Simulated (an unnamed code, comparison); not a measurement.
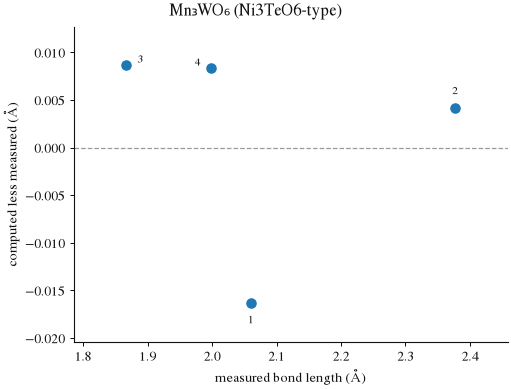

Comparison of calculated and measured values of the bond length for Mn₃WO₆ (Ni3TeO6-type), space group R3 (No. 146). The deviations are plotted against the measured values. Points: 1 = Mn2(a)-O1(b) no.2; 2 = Mn2(a)-O2(b) no.5; 3 = W-O2(b) no.7; 4 = W-O1(b) no.8.

The measurement: combined synchrotron X-ray and neutron powder Rietveld refinement; powder.

The mean deviation, computed less measured, is 0.001 Å and the mean absolute deviation 0.009 Å. The largest miss is that of Mn2(a)-O1(b) no.2: 2.045 computed against 2.061 Å measured. The values, computed (measured): Mn2(a)-O1(b) no.2 2.045 (2.061); Mn2(a)-O2(b) no.5 2.381 (2.377); W-O2(b) no.7 1.876 (1.867); W-O1(b) no.8 2.007 (1.999).

Calculation (unnamed code): density functional and related methods for the ideal system with static nuclei, beside a published experiment.

```json
{"setting": "measurement temperature", "value": "290 K"}
{"setting": "method", "value": "r2SCAN"}
{"setting": "wave cutoff", "value": "500 eV"}
{"setting": "k mesh", "value": "4x4x4"}
```

Notes kept with the whole set of runs made for this paper; some concern runs or levels that aren't shown here:
- the PBE+U run may lie on a higher electronic state than the lowest, so its differences and fits are less sure
- the PBE run may lie on a higher electronic state than the lowest, so its differences and fits are less sure
- the r2SCAN run may lie on a higher electronic state than the lowest, so its differences and fits are less sure
- Runs in an order other than the parallel one start from the cell relaxed with parallel moments.
- Several PBE runs start on purpose from the saved state of the run before and warn of a different spin seed; their moments stay within 0.005 μB of the ground state's.
- Several PBE+U runs start on purpose from the saved state of the run before and warn of a different spin seed; their moments stay within 0.005 μB of the ground state's.
- Several r2SCAN runs start on purpose from the saved state of the run before and warn of a different spin seed; their moments stay within 0.005 μB of the ground state's.
- Under +U the open shells can settle in a state that is not the lowest; the run searched for lower states on a coarse mesh only.
- the start cell is a prototype of the structure type filled with these elements, not a measured one.

Wall times with 20 atoms in the input, where recorded: PBE cell relaxation, 98 s on 8 threads of Intel Xeon Platinum 8488C (Sapphire Rapids); PBE+U cell relaxation, 1.8 min on 8 threads of Intel Xeon Platinum 8259CL (Skylake/Cascade Lake); r2SCAN cell relaxation, 3.1 min on 8 threads of Arm Neoverse V1. Launch command: `dft run input.yaml --threads 8 --pin off --max-ram 22528MiB --backend cpu --events-out ev --progress --plain --runs-dir out`. Each time covers all that its run computed. The hosts were shared, and the unnamed code was a development build.
